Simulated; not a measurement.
# Single-point calculation of FeO (part 2 of 2)

FeO (4 atoms in the cell); DFT LDA+U, scalar-relativistic, plane waves, PAW, Ueff = 3 eV on Fe atom 1 d; Ueff = 3 eV on Fe atom 2 d, spin-polarised; cutoff 420 eV, 5×5×5 k-mesh, Gaussian smearing of 0.05 eV, collinear spins. The structure was built on a prototype by a generator; it need not be a known phase. It belongs to a series of runs on one base structure; here: antiferromagnetic start, free.

Geometry of the input (Å; fractional positions):
```
3.5024  0.0000  0.0000
0.0000  3.5024  0.0000
0.0000  0.0000  4.3605
Fe 0.0000  0.5000  0.0000
Fe 0.5000  0.0000  0.5000
O  0.0000  0.0000  0.2500
O  0.0000  0.0000  0.7500
```

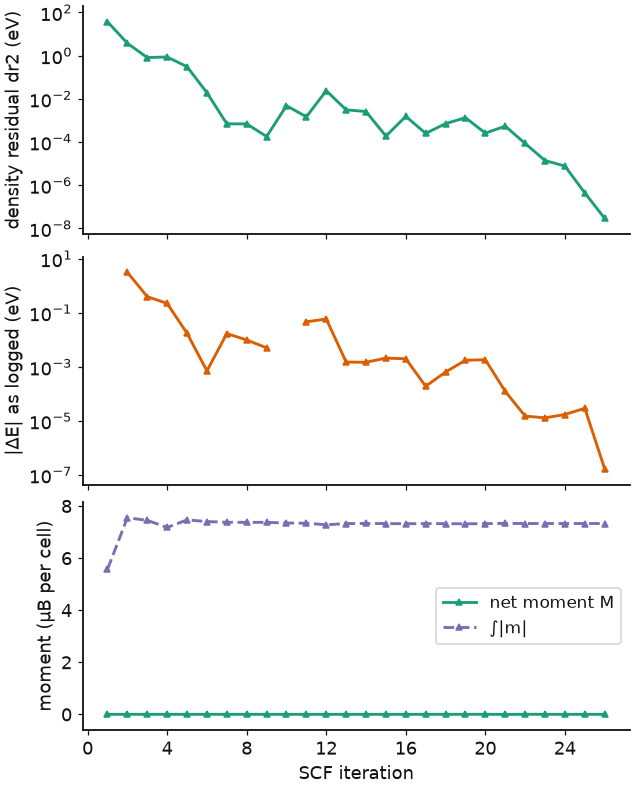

*Convergence of the self-consistent field: density residual dr2, size of the energy change and magnetic moment against the SCF iteration.*

The residual falls unevenly and jumps up by a factor of two or more 5 times on the way down. The net moment stays at 0.0 μB per cell.

```
SCF converged after 26 iterations
Magnetization: -0.0003 μB (21.9998 up, 22.0002 down)
Absolute magnetization: 7.3277 μB (∫|ρ↑−ρ↓|, with the PAW one-centre terms)
Spin contamination: 3.8549 ħ² per cell (⟨S²⟩ above its minimum at these occupations)
Per-site moments (μB) at R_I (Å): [(3.2443150310455504, 0.8508931433876162), (-3.2444167758678075, 0.8508931433876165), (-3.1254555780315836e-5, 0.8508931433876165), (-3.125455577964754e-5, 0.8508931433876162)]
Free energy (F): -9943.445013 eV
Harris-Foulkes:  -9943.445013 eV  (|F-HF|=2.21e-8)
Internal energy: -9943.442069 eV  (E = F + TS)
E sigma→0 (E₀):  -9943.443541 eV
Entropy (-TS):   -0.002944 eV (-0.736 meV/atom)
Fermi energy:    9.850322 eV
--- Per-component energies (eV) ---
  E_band       = -752.615271
  E_kinetic    = 1023.849808
  E_local      = -6363.745606  (includes V_loc(G=0)·N_el)
  E_nonlocal   = 566.538477
  E_hartree    = 2595.806047
  E_xc         = -368.640881
  E_vxc        = -475.775253  (∫ρ·V_xc dr)
  E_hubbard    = 1.736603  (on-site DFT+U / exact-exchange correction)
  E_vhub       = -15.368724  (the Hubbard potential's part of the band-sum identity)
  E_paw        = -2912.147437  (= ΣΔE_a)
  E_vpaw       = -679.729845  (= ΣTr[D̂ρ^β])
  E_aug_tail   = 0.006252  (compensation charges beyond the density's cutoff)
  E_ewald      = -4487.842247
  E_core_change = 0.996914  (= ΣΔE_core)
  E_smearing   = -0.002944  (= −TS)
  E_closure    = -0.000000  (closes the sum)
  Σ components = -9943.445013   (vs F -9943.445013, Δ=0.00e0)
--- Specified on-site occupations, and those of the state reported ---
  electrons in the specified blocks: 11.8000 specified, 12.5612 found
  site 1 (l=d) ↑: largest change of an orbital's occupation 0.2370; electrons 1.0500 specified, 1.3649 found; spectral distance 0.2692
  site 0 (l=d) ↓: largest change of an orbital's occupation 0.2370; electrons 1.0500 specified, 1.3650 found; spectral distance 0.2692
  site 1 (l=d) ↓: largest change of an orbital's occupation 0.0270; electrons 4.8500 specified, 4.9157 found; spectral distance 0.0539
  site 0 (l=d) ↑: largest change of an orbital's occupation 0.0270; electrons 4.8500 specified, 4.9157 found; spectral distance 0.0539
--- Forces (eV/Å), atoms counted from 1 ---
  atom   1  Fe     0.00000000     0.00000000     0.00000000
  atom   2  Fe     0.00000000     0.00000000    -0.00000000
  atom   3  O      0.00000000     0.00000000    -0.00002633
  atom   4  O     -0.00000000     0.00000000     0.00002633
  max |Σ_I F_I| component: 1.66e-28 eV/Å
--- Stress (GPa, compression-positive) ---
      -26.735453       0.000000       0.000000
        0.000000     -26.734686       0.000000
        0.000000       0.000000      25.883801
  P = ⅓ Tr σ = -9.1954 GPa (-91.954 kbar)
--- Band table (eV; the first three rows and the last of 54) ---
  k-point 0 ↑: bands = ["-79.6869", "-75.8261", "-46.4282", "-46.2937", "-45.5702", "-42.4218", "-42.4103", "-42.2132", "-10.1762", "-7.4959", "1.3659", "2.5706", "3.8835", "4.5420", "4.7024", "4.7472", "4.7930", "4.9077", "5.7807", "7.1801", "8.9912", "9.4279", "9.8145", "10.8971", "11.2908", "11.6019", "12.5681", "14.5047", "17.1139", "18.3063", "19.5245", "19.9886"]
  k-point 1 ↑: bands = ["-79.6869", "-75.8261", "-46.4282", "-46.2938", "-45.5701", "-42.4218", "-42.4104", "-42.2132", "-9.9848", "-7.8558", "1.9484", "2.4747", "3.8987", "4.5443", "4.6232", "4.7975", "4.9154", "5.0678", "5.9908", "7.0228", "8.7423", "8.8497", "9.7577", "10.8930", "11.2258", "11.7146", "12.4209", "13.4655", "17.8573", "19.6293", "19.7337", "20.2237"]
  k-point 2 ↑: bands = ["-79.6869", "-75.8261", "-46.4281", "-46.2938", "-45.5701", "-42.4219", "-42.4106", "-42.2133", "-9.4413", "-8.6458", "2.3426", "3.1301", "3.9365", "4.4043", "4.5479", "4.8623", "5.2641", "5.4461", "6.2665", "6.7014", "7.2786", "8.5876", "10.0050", "10.8864", "11.1301", "11.3187", "12.1831", "12.8828", "18.4635", "19.5149", "20.1869", "20.7804"]
  k-point 26 ↓: bands = ["-79.6870", "-75.8253", "-46.4347", "-46.2933", "-45.5738", "-42.4303", "-42.4090", "-42.2172", "-9.0698", "-8.4950", "2.8146", "3.2245", "3.5333", "3.8887", "4.2354", "4.5388", "4.9503", "5.7875", "6.1740", "6.4801", "7.7232", "8.5881", "9.8458", "10.5649", "11.1508", "11.2139", "12.2618", "13.7255", "16.9743", "17.4811", "17.7605", "18.3501"]
Occupation matrices written to [file]
--- Löwdin populations: 4 sites ---
  site symbol       q [e]    m [muB]
     0     Fe     14.9659     3.5228
     1     Fe     14.9657    -3.5229
     2      O      6.8896    -0.0000
     3      O      6.8896    -0.0000
  spilling = 0.006574 (of n_electrons = 44.000000)
--- Occupation matrices: 2 shells (run DFT+U table (all-electron-ortho-atomic); ε = 2.00e-2, under-converged) ---
  Fe0 d_3D: site group D2h (mmm)
  Fe0 d_3D up     Tr n = 4.9157  λ = 0.944 0.983 0.996 0.996 0.997  [x2-y2 1.00 Ag(1.00) | 4× xz 0.25 Ag(0.25)]
  Fe0 d_3D dn     Tr n = 1.3650  λ = 0.061 0.074 0.088 0.257 0.885  [3× xz 0.33 Ag(0.33) | yz 1.00 B3g(1.00) | x2-y2 0.70 Ag(1.00)]
  specified occupation → Fe0 d_3D up: matrix, ‖Δ‖_F = 0.0539, Tr Δ = -0.0657, displaced = 0.0588, d_λ = 0.0539; orbital distance = 0.0000
  specified occupation → Fe0 d_3D dn: matrix, ‖Δ‖_F = 0.3087, Tr Δ = -0.3150, displaced = 0.2971, d_λ = 0.2692; orbital distance = 0.1735
  Fe1 d_3D: site group D2h (mmm)
  Fe1 d_3D up     Tr n = 1.3649  λ = 0.061 0.073 0.088 0.257 0.885  [3× yz 0.33 Ag(0.33) | xz 1.00 B3g(1.00) | x2-y2 0.70 Ag(1.00)]
  Fe1 d_3D dn     Tr n = 4.9157  λ = 0.944 0.983 0.996 0.996 0.997  [x2-y2 1.00 Ag(1.00) | 4× xz 0.25 Ag(0.25)]
  specified occupation → Fe1 d_3D up: matrix, ‖Δ‖_F = 0.3086, Tr Δ = -0.3149, displaced = 0.2970, d_λ = 0.2692; orbital distance = 0.1734
  specified occupation → Fe1 d_3D dn: matrix, ‖Δ‖_F = 0.0539, Tr Δ = -0.0657, displaced = 0.0588, d_λ = 0.0539; orbital distance = 0.0000
  Tr n, λ and their labels are of the run-group-symmetrised matrices; stabiliser: 16 of 32 elements of G0×{1,Θ} (closed), max defect 2.5e-4 at τ = 4.5e-3
```

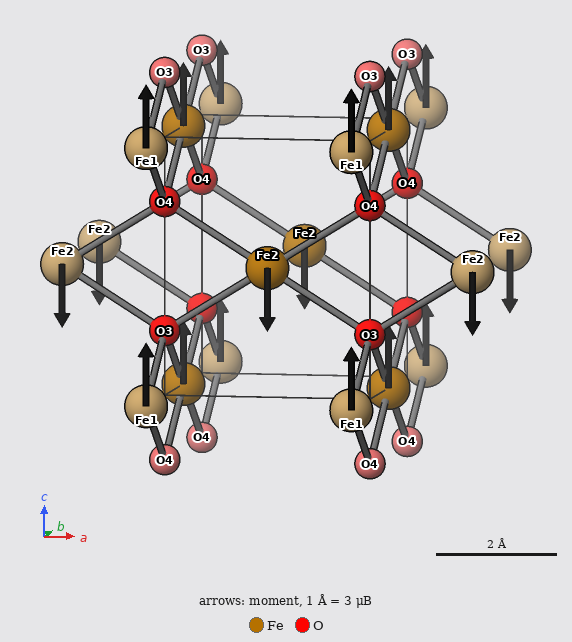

*Magnetic moments of the sites as black arrows (ball-and-stick view of the cell of the calculation, seen slightly off an axis; neighbours outside the cell are drawn fainter; atoms are numbered from 1 in the order of the input); small moments hardly show. The run is collinear, so the axis drawn is arbitrary.*

Site moments: Fe2 (−3.24 μB); Fe1 (3.24 μB). They are counted near the atoms and needn't add up to the moment of the cell.

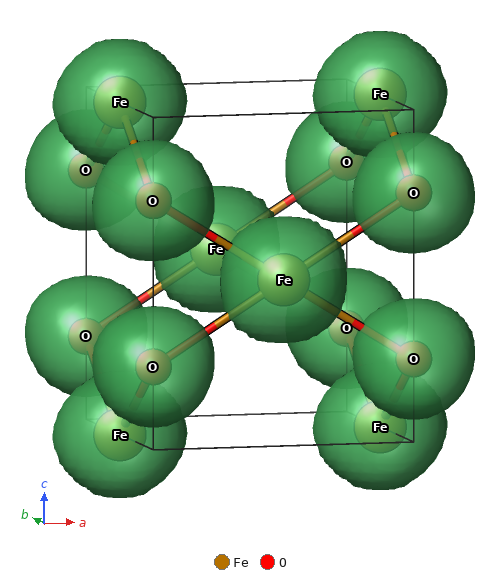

*Isosurface of the valence pseudo-density at 0.8 e/Å³ (green), seen slightly off an axis. Sticks mark near contacts. The outline is the cell set on symmetry axes of the magnetic structure.*

At this value the density breaks into separate islands; it holds about 80 % of the electrons treated as valence (semicore included). It is pinched off along the Fe–O (2.06 Å) contacts. On the grid the lowest density along these lines, outside the cores, is 0.53 e/Å³ (Fe–O, 2.06 Å). The plotted fields are those of the smooth pseudo-waves, so they aren't physical inside the PAW spheres.

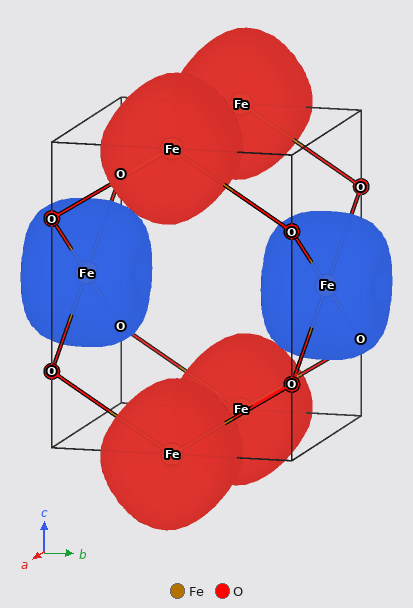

*Isosurfaces of the magnetisation density (up minus down) at +0.1 (red) and −0.1 e/Å³ (blue), seen slightly off an axis. Sticks mark near contacts. The outline is the cell set on symmetry axes of the magnetic structure.*

The cell of the calculation (4 atoms) carries 0.0 μB net.

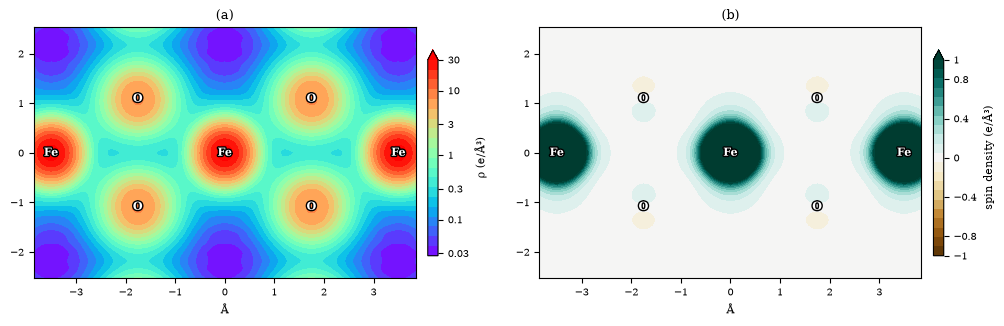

*(a) valence charge density (pseudo); (b) spin density (up minus down) on the (100) plane of the conventional cell of the magnetic structure.*

Atoms in the plane: Fe and O. Fe–O (2.06 Å): ρ is about 0.54 e/Å³ halfway. Away from the nuclei the density in this plane falls to 0.03 e/Å³ at its lowest. The cell of the calculation (4 atoms) carries 0.0 μB net.

### Summary

| quantity | value |
| --- | --- |
| outcome | converged |
| space group (tolerance 0.01 Å) | P4₂/mmc (131) |
| electrons treated | 44 |
| free energy | −9943.4450 eV |
| Fermi energy | 9.850 eV |
| gap on the k-point mesh | none (metallic) |
| net moment of the cell | 0.00 μB |
| integrated absolute moment | 7.33 μB |
| pressure | −9.20 GPa |
| largest force (length of the vector) | under 0.001 eV/Å |
| hardware | 2 threads of AMD EPYC (Zen 5), 16 GiB of memory available, shared host |
| wall time | 2.4 s (CPU time 4.6 s) |
| peak memory | 0.47 GiB |
